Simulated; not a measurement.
Band-structure calculation, with input and output: HfSiO$_{4}$

HfSiO$_{4}$ (6 atoms in the cell), computed with DFT, PBE, plane waves, PAW, no spin polarisation.

The structure was built on a prototype by a generator; it need not be a known phase. The geometry comes from this level: r2SCAN. Figures and captions count atoms from 1; the log counts them from 0 in places.

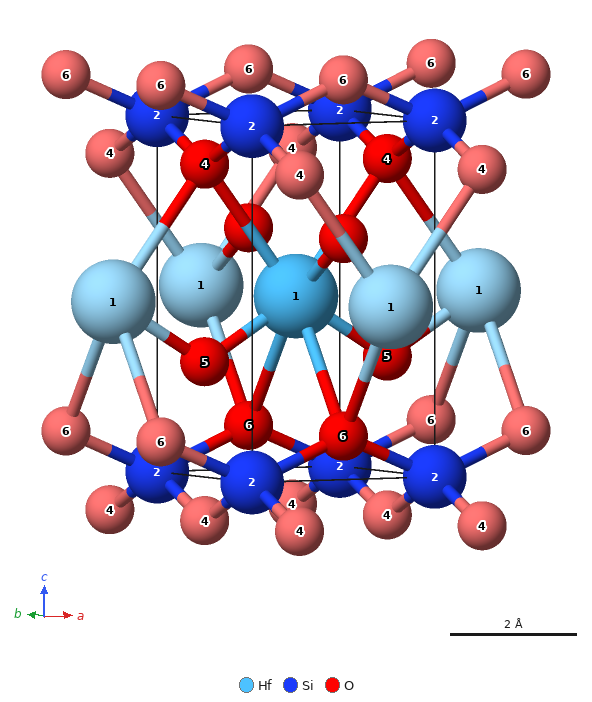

**Figure 1.** The input geometry (ball-and-stick view of the cell of the calculation, seen at an oblique angle; neighbours outside the cell are drawn fainter; atoms are numbered from 1 in the order of the input).

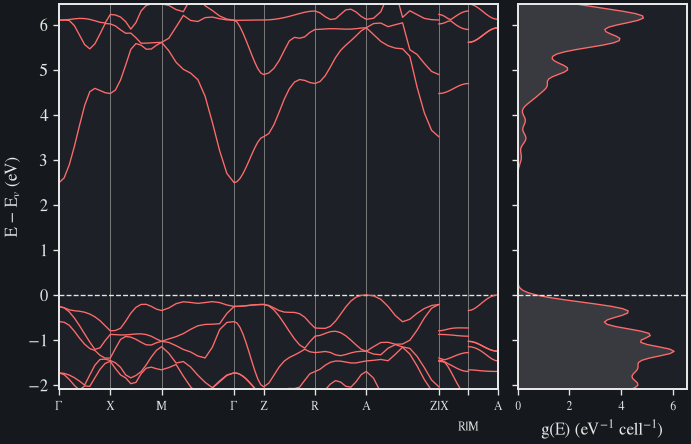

**Figure 2.** Band structure along Γ–X–M–Γ–Z–R–A–Z|X–R|M–A and density of states (the curve is built from the levels of the k mesh with Gaussians 0.3 eV wide, which also blur the band edges), with energies from the valence-band top. There is a gap of 2.49 eV on this path, indirect, from A to Γ.

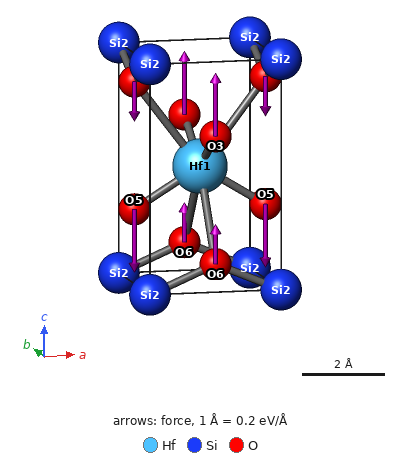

**Figure 3.** Forces on the atoms as pink arrows (ball-and-stick view of the cell of the calculation, seen slightly off an axis; atoms are numbered from 1 in the order of the input). The largest act on O3, O5 (0.32 eV/Å); O4, O6 (0.20 eV/Å). The geometry is not a stationary point of this energy.

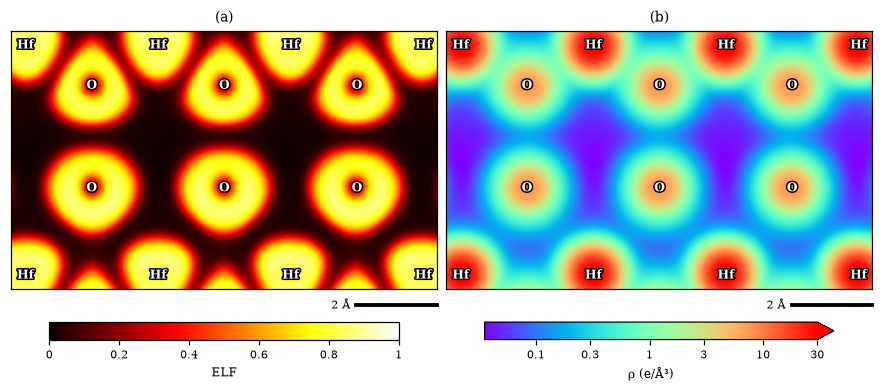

**Figure 4.** (a) electron localisation function; (b) valence pseudo-density on the (010) plane of the conventional cell. The section cuts through Hf and O sites. Hf–O (1.93 Å): ρ at the midpoint is about 1.2 e/Å³; the ELF peaks at about 0.80 in the valence shell of O, 0.6 Å from its nucleus, and drops to about 0.25 between the two atoms. Away from the nuclei the density in this plane falls to 0.04 e/Å³ at its lowest. The strong features right at Hf lie inside the PAW spheres (semicore, d or f shells) and say nothing about bonding. The fields are those of the smooth PAW valence density.

The input that produced these results follows, with the program's output.

Input file:
```yaml
crystal:
  lattice:
    - [3.2856928626, 0.0, 0.0]
    - [0.0, 3.2856928626, 0.0]
    - [0.0, 0.0, 5.7004959659]
  atoms:
    - { symbol: Hf, position: [0.5, 0.5, 0.5] }
    - { symbol: Si, position: [0.0, 0.0, 0.0] }
    - { symbol: O, position: [0.5, 0.0, 0.6763713356] }
    - { symbol: O, position: [0.0, 0.5, 0.8779573389] }
    - { symbol: O, position: [0.0, 0.5, 0.3236286644] }
    - { symbol: O, position: [0.5, 0.0, 0.1220426611] }
kpoints:
  mp_grid: { grid: [8, 8, 4] }
  band_path:
    path:
      - [[0.0, 0.0, 0.0], [0.0, 0.5, 0.0], [0.5, 0.5, 3.810200111737e-33], [0.0, 0.0, 0.0], [2.281941686214e-51, 0.0, 0.5], [2.281941686214e-51, 0.5, 0.5], [0.5, 0.5, 0.5], [2.281941686214e-51, 0.0, 0.5]]
      - [[0.0, 0.5, 0.0], [2.281941686214e-51, 0.5, 0.5]]
      - [[0.5, 0.5, 3.810200111737e-33], [0.5, 0.5, 0.5]]
    npoints: 10
hamiltonian:
  xc: pbe
scf:
  occupations: { method: fermi_dirac, width: 0.02 }
  n_extra_bands: 5
output:
  forces: true
  stress: true
  eigenvalues: true
  write_density: true
  write_potential: true
  elf: true
  volumetric_format: npy
```

Run as:
```bash
dft run input.yaml --threads 4 --pin off --max-ram 6451MiB --backend cpu --events-out ev --progress --plain --runs-dir out
```

The program's output:
```
scf.n_extra_bands = 5 over 27 filled bands (N_el = 54.0): the run solves 32 bands
Engine: dft, aarch64-unknown-linux-gnu
Pseudopotentials: kind: paw
Pseudopotential: Hf, paw, valence charge 26, recommended cutoff 420 eV (normal), Hf.paw
Pseudopotential: Si, paw, valence charge 4, recommended cutoff 420 eV (normal), Si.paw
Pseudopotential: O, paw, valence charge 6, recommended cutoff 420 eV (normal), O.paw
Functional definition: PBE
  parameter kappa = 0.804
  parameter beta = 0.06672455060314922
  exchange = pbe_x(kappa = kappa, mu = beta*pi^2/3)
  correlation = pbe_c(beta = beta)
Crystal: 6 atoms, lattice volume = 61.541 Å³
Basis set: ecut = 420 eV, 1203 PW (Γ), exchange–correlation on 48×48×80 points (8 copies of the dense FFT grid, shifted against one another)
Bands: 32, of which v1, the nominal top of the filled ones, is band 27 counted from 1 (26 counted from 0)
Symmetry: 8 space group operations
Space group: P-4m2 (ITA 115), of the structure as read, at distance tolerance 3.9e-5 Å
k-points: 45 of 256 (time reversal used)
Non-local potential: Hf, projectors of the file, l = 0: 3, l = 1: 2, l = 2: 2, l = 3: 3
Non-local potential: Si, projectors of the file, l = 0: 2, l = 1: 2, l = 2: 2
Non-local potential: O, projectors of the file, l = 0: 2, l = 1: 2, l = 2: 1
PAW form: soft (Blöchl's): semilocal exchange-correlation on the pseudo side does not see the compensation charge
PAW one-centre angular grid: Hf, 590 points (default); XC on 64 Gauss nodes
PAW one-centre angular grid: Si, 110 points (default); XC on 64 Gauss nodes
PAW one-centre angular grid: O, 110 points (default); XC on 64 Gauss nodes
Initial density: superposition of atomic densities (neutral atoms: chi_scale 0, normalization atom), corrected by the library's trained network
Initial wavefunctions: pseudopotential atomic-orbital guess
Functional: x = pbe(κ = 0.804, μ = 0.2195149727645171), c = pbe(β = 0.06672455060314922)
SCF iter   1: F=—  HF=-18632.310690 eV  |F-HF|=—  |Δ(HF+E_count)|=         —  Δρ=6.60e-3  dr2=5.58e-2  ethr=1.77e-3  ⟨swp⟩=6.1  Hψ=6312  notcnv=0
preconditioner: auto → none  [insulator: Δε(μ)=2.488 eV  Ē_g=16.475 eV  σ=0.020 eV  W_gap=1.00  n_scr=16 (ndim 8)  ℏωp=34.1 eV  f_vac=0.005  D(μ)=0.00/eV (n_scr^D=0)  ε∞_Penn≈5.3]
SCF iter   2: F=—  HF=-18632.297686 eV  |F-HF|=—  |Δ(HF+E_count)|=   1.30e-2  Δρ=2.73e-3  dr2=2.32e-3  ethr=1.03e-4  ⟨swp⟩=2.2  Hψ=2297  notcnv=0  defer=45
SCF iter   3: F=—  HF=-18632.297889 eV  |F-HF|=—  |Δ(HF+E_count)|=   2.03e-4  Δρ=1.11e-3  dr2=3.47e-4  ethr=4.29e-6  ⟨swp⟩=2.9  Hψ=2600  notcnv=0  defer=45
SCF iter   4: F=—  HF=-18632.298068 eV  |F-HF|=—  |Δ(HF+E_count)|=   1.79e-4  Δρ=2.47e-4  dr2=1.92e-5  ethr=6.42e-7  ⟨swp⟩=2.0  Hψ=2589  notcnv=0  defer=45
SCF iter   5: F=—  HF=-18632.297866 eV  |F-HF|=—  |Δ(HF+E_count)|=   2.02e-4  Δρ=5.70e-5  dr2=9.29e-7  ethr=3.55e-8  ⟨swp⟩=2.4  Hψ=2569  notcnv=0  defer=45
SCF iter   6: F=-18632.297866 eV  HF=-18632.297866 eV  |F-HF|=7.31e-10  |Δ(HF+E_count)|=   2.10e-7  Δρ=1.81e-5  dr2=9.48e-8  ethr=1.85e-10  ⟨swp⟩=14.1  Hψ=13155  notcnv=0
SCF 1 converged in 6 iterations: F = -18632.297866 eV  dr2 = 9.48e-8
  greatest PAW one-centre occupation: 0.999 electrons in one spin orbital (limit 2), on the Hf atom at site 0 (counted from 0), in its partial waves of l = 0
NSCF: frozen V_eff on 93 k-points
SCF converged after 6 iterations
Free energy (F): -18632.297866 eV
Harris-Foulkes:  -18632.297866 eV  (|F-HF|=7.31e-10)
Internal energy: -18632.297866 eV  (E = F + TS)
E sigma→0 (E₀):  -18632.297866 eV
Fermi energy:    12.775678 eV
--- Per-component energies (eV) ---
  E_band       = -20.943714
  E_kinetic    = 1177.324367
  E_local      = -7904.014803  (includes V_loc(G=0)·N_el)
  E_nonlocal   = -1028.121736
  E_hartree    = 3577.508374
  E_xc         = -653.026384
  E_vxc        = -693.464405  (∫ρ·V_xc dr)
  E_paw        = -8075.810743  (= ΣΔE_a)
  E_vpaw       = 1272.291967  (= ΣTr[D̂ρ^β])
  E_aug_tail   = 0.010050  (compensation charges beyond the density's cutoff)
  E_ewald      = -5726.166991
  E_smearing   = -0.000000  (= −TS)
  E_closure    = -0.000000  (closes the sum)
  Σ components = -18632.297866   (vs F -18632.297866, Δ=0.00e0)
--- Forces (eV/Å), atoms counted from 1 ---
  atom   1  Hf    -0.00000000    -0.00000000     0.00000000
  atom   2  Si     0.00000000    -0.00000000    -0.00000000
  atom   3  O      0.00000000     0.00000000     0.31574112
  atom   4  O     -0.00000000    -0.00000000    -0.19920976
  atom   5  O      0.00000000    -0.00000000    -0.31574112
  atom   6  O     -0.00000000     0.00000000     0.19920976
  max |Σ_I F_I| component: 3.79e-16 eV/Å
--- Stress (GPa, compression-positive) ---
        7.274332      -0.000000       0.000000
       -0.000000       7.274332      -0.000000
        0.000000      -0.000000       5.624384
  P = ⅓ Tr σ = 6.7243 GPa (67.243 kbar)
--- Band table (eV; the first three rows and the last of 45) ---
  k-point 0: bands = ["-48.4020", "-17.4963", "-17.1762", "-17.1762", "-7.9725", "-5.6712", "-5.4550", "-4.9565", "1.7692", "1.7692", "1.8250", "1.8250", "1.8290", "1.8309", "1.9024", "5.9597", "5.9597", "6.3422", "6.8309", "7.8944", "7.8944", "8.7312", "9.7990", "9.7990", "10.9360", "11.2734", "11.2734", "14.0206", "17.6260", "17.6306", "18.2551", "19.2053"]
  k-point 1: bands = ["-48.4020", "-17.4980", "-17.1762", "-17.1762", "-7.8465", "-6.1277", "-5.1783", "-4.9222", "1.7692", "1.7692", "1.8254", "1.8254", "1.8309", "1.8312", "1.8947", "5.8800", "5.8800", "6.5158", "7.2626", "8.1406", "8.1406", "8.3569", "9.6001", "9.6001", "10.2670", "11.2961", "11.2961", "14.5030", "17.0206", "17.6299", "18.7877", "19.0884"]
  k-point 2: bands = ["-48.4020", "-17.4997", "-17.1762", "-17.1762", "-7.6819", "-6.4538", "-5.0825", "-4.8761", "1.7693", "1.7693", "1.8259", "1.8259", "1.8308", "1.8347", "1.8855", "5.8099", "5.8099", "6.8666", "7.8322", "7.8576", "8.4599", "8.4599", "9.3212", "9.3212", "9.4888", "11.3168", "11.3168", "15.0421", "16.4223", "17.6338", "18.9934", "19.7196"]
  k-point 44: bands = ["-48.3664", "-17.8005", "-17.8005", "-17.2445", "-6.1061", "-6.1061", "-4.5943", "-4.5943", "1.7089", "1.7124", "1.7741", "1.7741", "1.7885", "1.8618", "1.8618", "2.2381", "5.2847", "7.1771", "7.5224", "7.9379", "7.9379", "8.5476", "9.8295", "10.0627", "10.2781", "10.2781", "11.5293", "17.4616", "17.4616", "17.6477", "18.0211", "20.5283"]
```

File rho_z.tsv:
```
# z_ang	rho[e/angstrom^3]
# format = dft-planar-average/11
# lattice	3.285692863	0.000000000	0.000000000
# lattice	0.000000000	3.285692863	0.000000000
# lattice	0.000000000	0.000000000	5.700495966
# sites	6
# site	72	1.642846431	1.642846431	2.850247983
# site	14	0.000000000	0.000000000	0.000000000
# site	8	1.642846431	0.000000000	3.855652070
# site	8	0.000000000	1.642846431	5.004792269
# site	8	0.000000000	1.642846431	1.844843896
# site	8	1.642846431	0.000000000	0.695703697
0.000000	3.842218e-1
0.142512	4.181515e-1
0.285025	5.140985e-1
0.427537	6.366461e-1
0.570050	7.273806e-1
0.712562	7.475807e-1
0.855074	6.915520e-1
0.997587	5.827554e-1
1.140099	4.756934e-1
1.282612	4.352652e-1
1.425124	4.874588e-1
1.567636	5.973305e-1
1.710149	7.026422e-1
1.852661	7.628028e-1
1.995174	7.860134e-1
2.137686	8.352518e-1
2.280198	1.012486e0
2.422711	1.389312e0
2.565223	1.907362e0
2.707736	2.369501e0
2.850248	2.555598e0
2.992760	2.369501e0
3.135273	1.907362e0
3.277785	1.389312e0
3.420298	1.012486e0
3.562810	8.352518e-1
3.705322	7.860134e-1
3.847835	7.628028e-1
3.990347	7.026422e-1
4.132860	5.973305e-1
4.275372	4.874588e-1
4.417884	4.352652e-1
4.560397	4.756934e-1
4.702909	5.827554e-1
4.845422	6.915520e-1
4.987934	7.475807e-1
5.130446	7.273806e-1
5.272959	6.366461e-1
5.415471	5.140985e-1
5.557984	4.181515e-1
```

File v_z.tsv:
```
# z_ang	v_es[eV]	v_tot[eV]
# format = dft-planar-average/11
# xc	pbe
# density_cutoff_ev	1680
# datasets	Hf=:simpson_from_first_knot:soft	Si=:simpson_from_first_knot:soft	O=:simpson_from_first_knot:soft
# lattice	3.285692863	0.000000000	0.000000000
# lattice	0.000000000	3.285692863	0.000000000
# lattice	0.000000000	0.000000000	5.700495966
# sites	6
# site	72	1.642846431	1.642846431	2.850247983
# site	14	0.000000000	0.000000000	0.000000000
# site	8	1.642846431	0.000000000	3.855652070
# site	8	0.000000000	1.642846431	5.004792269
# site	8	0.000000000	1.642846431	1.844843896
# site	8	1.642846431	0.000000000	0.695703697
0.000000	3.281271e0	-8.667991e0
0.142512	2.891829e0	-9.038968e0
0.285025	2.710167e0	-9.131753e0
0.427537	3.285047e0	-8.282943e0
0.570050	4.517738e0	-6.877616e0
0.712562	6.333219e0	-4.857490e0
0.855074	8.306644e0	-2.753096e0
0.997587	1.026332e1	-7.106716e-1
1.140099	1.190919e1	1.063792e0
1.282612	1.253574e1	1.739157e0
1.425124	1.196033e1	1.178981e0
1.567636	1.046891e1	-3.698903e-1
1.710149	8.800536e0	-2.137058e0
1.852661	7.270072e0	-3.836501e0
1.995174	5.900016e0	-5.443137e0
2.137686	4.687561e0	-7.009862e0
2.280198	3.737131e0	-8.239426e0
2.422711	3.304363e0	-8.948873e0
2.565223	3.036301e0	-9.570188e0
2.707736	2.571131e0	-1.037105e1
2.850248	2.408864e0	-1.066331e1
2.992760	2.571131e0	-1.037105e1
3.135273	3.036301e0	-9.570188e0
3.277785	3.304363e0	-8.948873e0
3.420298	3.737131e0	-8.239426e0
3.562810	4.687561e0	-7.009862e0
3.705322	5.900016e0	-5.443137e0
3.847835	7.270072e0	-3.836501e0
3.990347	8.800536e0	-2.137058e0
4.132860	1.046891e1	-3.698903e-1
4.275372	1.196033e1	1.178981e0
4.417884	1.253574e1	1.739157e0
4.560397	1.190919e1	1.063792e0
4.702909	1.026332e1	-7.106716e-1
4.845422	8.306644e0	-2.753096e0
4.987934	6.333219e0	-4.857490e0
5.130446	4.517738e0	-6.877616e0
5.272959	3.285047e0	-8.282943e0
5.415471	2.710167e0	-9.131753e0
5.557984	2.891829e0	-9.038968e0
```

Key numbers:

- outcome: converged
- space group (tolerance 0.01 Å): P-4m2 (115)
- electrons treated: 54
- free energy: −18632.2979 eV
- Fermi energy: 12.776 eV
- gap on the k-point mesh: 2.49 eV
- pressure: 6.72 GPa
- largest force (length of the vector): 0.316 eV/Å
- hardware: 4 threads of Arm Neoverse V1, 24 GiB of memory available, shared host
- wall time: 4.9 s (CPU time 19 s)
- peak memory: 0.44 GiB

Notes:

Spin–orbit coupling is left out, which matters for Hf. The cell is under a pressure of 6.7 GPa at this level, so it is not at its volume of zero pressure.
